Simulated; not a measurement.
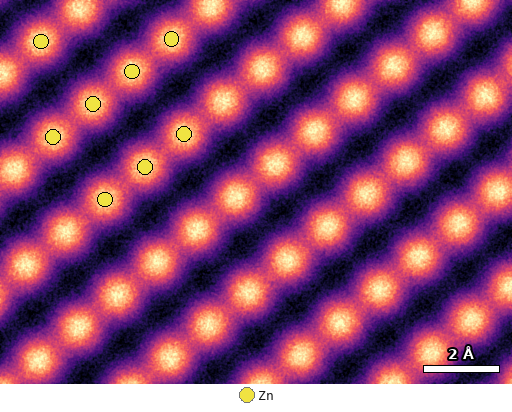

Dark-field STEM-like image of Zn (R-3m, No. 166) along [210]. The image is simulated as a sum over atoms of Z^1.8, blurred by a 1.01 Å probe (no channelling). The probe carries 25 % of its weight in a tail 2.5 times as wide. The display is stretched by a gamma of 0.8; percentages refer to the linear signal. Shot noise was added. Model: the geometry relaxed with DFT PBE, scalar-relativistic, plane waves, PAW; the starting structure was generated, so it need not be a known form of this composition.

Coloured dots in one corner mark the columns of the model.

### What can be read from this image?

The columns repeat on a rectangular net of 1.40 × 2.23 Å (plane group p2mm). All columns are alike (Zn). The shortest distance between visible columns is 1.40 Å in projection. Along the beam the structure repeats every 4.85 Å (by the cell; the image doesn't show it).

Run time: the PBE cell relaxation behind this took 2.5 min of wall time on one thread (processor not recorded). The program was a development build.
